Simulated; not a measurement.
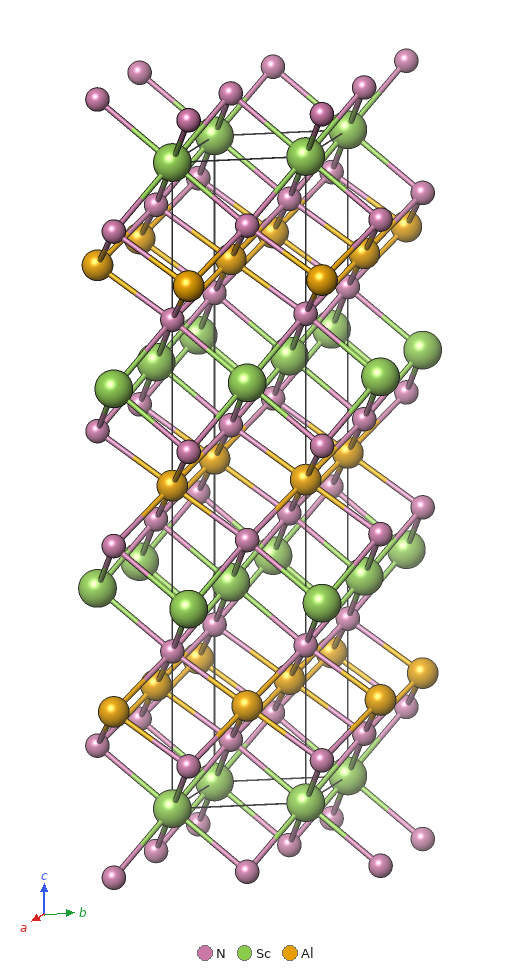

Crystal structure, ball-and-stick style, seen slightly off an axis. One drawn cell (a repeat of the simulation cell) is framed, with atoms on its boundary repeated. Outside the box, the atoms bonded to those within are drawn.

ScAlN2, a = 3.037 Å, b = 3.047 Å, c = 14.746 Å, α = 90.00°, β = 90.00°, γ = 120.33°. Strictly the space group is P-1 (No. 2, within 0.01 Å). It is a distorted form of a rhombohedral (trigonal R) structure, space group R-3m (No. 166) within 0.25 Å: α-NaFeO₂ type. The cell started as a structure type filled with these elements by a generator (whether the compound takes this form wasn't checked). The cell was then strained or its atoms displaced on purpose. It went into a calculation with the program.

This one geometry was computed with an electronic-structure code (DFT, plane waves, PAW) at three levels of theory: PBE, r2SCAN and HSE06. It was relaxed with r2SCAN and then strained.

**Which level gives the highest pressure at this volume, and what does that say about its equilibrium volume?**

Highest: PBE (3.7 GPa), which points to the largest equilibrium volume. Lowest, with the smallest volume: HSE06 (-1.6 GPa). Levels within 0.5 GPa of each other can't be told apart.

**How does the band gap change with the level of theory?**

PBE: a gap of 0.75 eV, indirect; r2SCAN: a gap of 1.17 eV, indirect; HSE06: a gap of 1.90 eV, indirect.

**Collect the results in a table.**

| level | cutoff (eV) | k-mesh of the run's cell | gap (eV) | pressure (GPa) |
| --- | --- | --- | --- | --- |
| PBE | 420 | 10×10×10 | 0.75 | 3.7 |
| r2SCAN | 500 | 10×10×10 | 1.17 | 0.0 |
| HSE06 | 420 | 6×6×6 | 1.90 | -1.6 |

Gaps are taken on the k-mesh, the band path or extra points of each run.

Wall times with 4 atoms in the input: PBE single point, 6 s; r2SCAN single point, 13 s; HSE06 single point, 1.7 min. They ran on 4 threads (processor not recorded). This isn't a like-for-like benchmark. The program was a development build.
